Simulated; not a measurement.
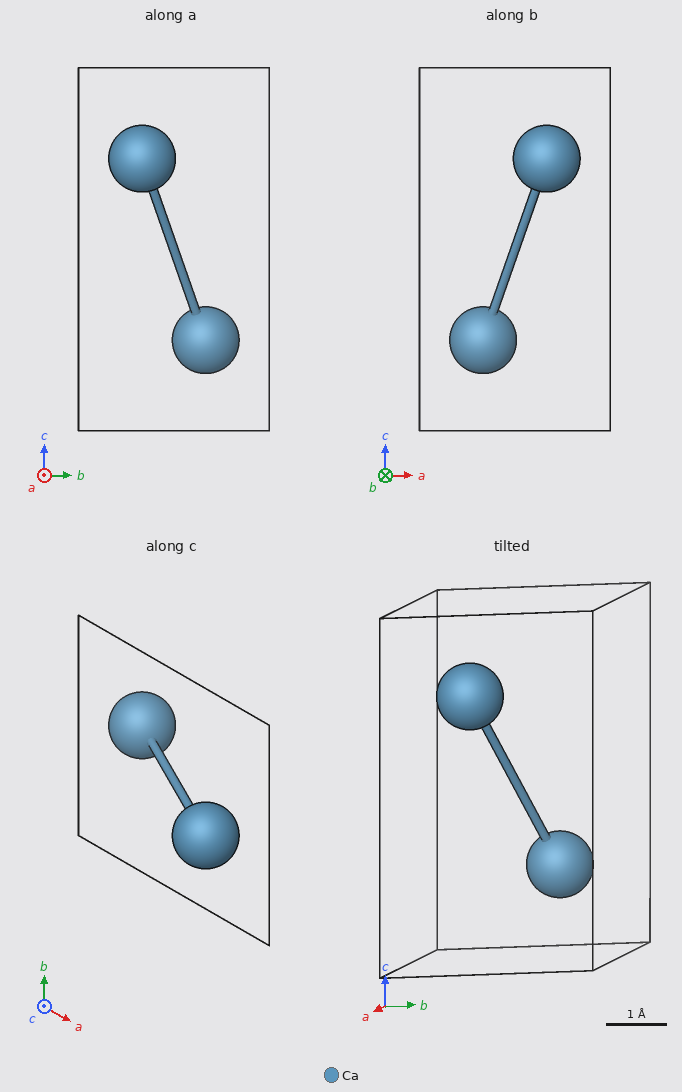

The crystal in a ball-and-stick representation, seen along the a axis, along the b axis, along the c axis and slightly off an axis. Atoms at the boundary of the conventional unit cell (the box) are drawn once for each face, edge or corner they touch.

Lattice parameters: a = 3.723 Å, b = 3.723 Å, c = 6.133 Å, α = 90.00°, β = 90.00°, γ = 120.00°.

Reconstruct the structure as a table of Wyckoff sites.

Answer. Space group P6_3/mmc (No. 194).
```json
{"atom": "Ca", "site": "2c", "x": "0.3333", "y": "0.6667", "z": "0.2500"}
```

Source of the structure: a structure type filled with this element by a generator (whether the element takes this form wasn't checked). Earlier steps of the study may have refined or changed the cell and positions. It was run through an electronic-structure code as a DFT input.

Time and hardware: the run behind this (2 atoms in its input) took 2.2 s on 2 threads of Arm Neoverse V1. The host was shared with other jobs. The program was a development build.
